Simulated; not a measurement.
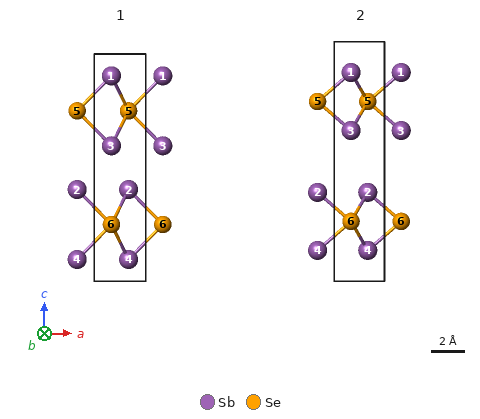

Two geometries of solid Sb$_{2}$Se (a generated structure, set up in P6_3/mmc) (coarse preliminary run), drawn at one scale. One is the start of a relaxation, the other its converged end. The picture is a ball-and-stick view of the cell of the calculation, seen along the b axis.

The calculation used DFT PBE, scalar-relativistic, plane waves, PAW. (plane-wave cutoff 420 eV; k-point mesh 6 × 6 × 2; occupations gaussian; smearing width 0.1 eV; no spin polarisation; cell and atoms relaxed; force threshold 0.04 eV/Å; at most 70 steps)

### Which geometry has the lower energy?

Structure 1 is the relaxed one. After 7 accepted moves (10 points after the start) the energy has fallen by 2.606 eV per cell of the calculation. Largest force component: 3.8 eV/Å at the start, 0.02 eV/Å at the end. The pressure goes from 14.10 to −0.02 GPa. The line search rejected the trial steps at points 7, 8 of the run, counted from 0. At 1 point the geometry stayed and the basis and grid were re-selected for the new cell (energy shift of 0.3 meV per cell of the calculation at most each time). The largest moves relative to the cell, 0.45 Å, are those of Sb1, Sb2, Sb3 and Sb4. Sb4 goes along −c. Se stays in place. The volume changes by −0.7 %, with a = b 3.526 → 3.609 Å (+2.4 %), c 14.589 → 13.832 Å (−5.2 %). Near-neighbour distances that change, for instance: Sb1–Se5 2.694 → 2.978 Å. Among the angles between lasting bonds that change: Sb1–Se5–Sb3 81.9° → 91.2°, Sb1–Se5–Sb1 81.7° → 74.6°, Se5–Sb1–Se5 81.7° → 74.6°. The space group stays P6_3/mmc (No. 194).

Limits of the set-up: without a dispersion correction the spacing of layers or molecules that only dispersion holds together is unreliable.

Time and hardware: the PBE cell relaxation behind this (6 atoms in its input) needed 92 s on one thread of Arm Neoverse V1, with a peak memory of 0.45 GiB. The command was `dft run input.yaml --threads 1 --pin off --max-ram 2560MiB --backend cpu --events-out ev --progress --plain --runs-dir out`. The host was shared, so the time is rough. The program was a development build.
